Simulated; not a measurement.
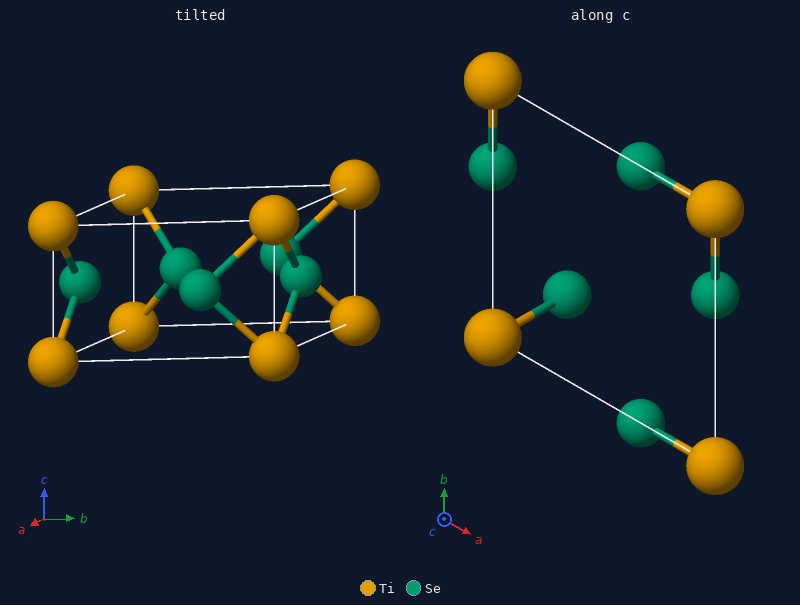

The figure gives a ball-and-stick picture of the atoms, viewed slightly off an axis and along the c axis. The conventional unit cell is drawn as a box. Cell: a = 5.64 Å, b = 5.64 Å, c = 3.48 Å, α = 90.00°, β = 90.00°, γ = 120.00°.

The initial geometry was a random cell made by a generator, so it need not be a real form of the compound. Earlier steps of the study, as a rule a relaxation of our own, may have changed the cell and positions, so they can lie some per cent off the listed ones. The program was used for an electronic-structure calculation on it.

Question: Give a description of the structure.

Answer: The formula is TiSe3. It is primitive hexagonal, space group P-62m (No. 189). Cell content 1 Ti, 3 Se; Z = 1. Ti is coordinated by six Se in a trigonal prismatic arrangement at about 2.6 Å. Each Se atom is coordinated by two Ti in a bent arrangement at about 2.6 Å. Some metal-metal contacts may not be counted. The bonds build TiSe3 chains along [001].

All computed values are from DFT PBE, scalar-relativistic, plane waves, PAW. Settings: an energy cutoff of 420 eV, k-points on a 12×12×14 grid, Gaussian smearing of 0.1 eV, no spin polarisation.

Question: What is the electronic character?

Answer: No gap: in this calculation bands cross the Fermi level.

Question: What does a Bader analysis give?

Answer: Ti +1.57 e; Se -0.52 e.

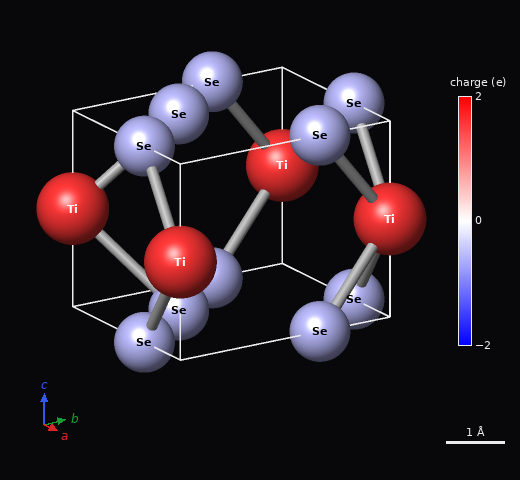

The atoms coloured by those charges. The run's cell of 4 atoms is drawn, so axes and origin can differ from the first picture.

Question: Is the geometry at rest?

Answer: Yes. All forces vanish to within 0.01 eV/Å. The pressure is 0.0 GPa, close to zero.

The PBE single point behind this (4 atoms in its input) took 4 min of wall time on one thread of Intel Xeon at 2.5 GHz (Skylake/Cascade Lake), with a peak memory of 0.87 GiB. Launch command: `dft run input.yaml --threads 1 --pin off --max-ram 2560MiB --backend cpu --events-out ev --progress --plain --runs-dir out`. The host was shared, and the program was a development build.
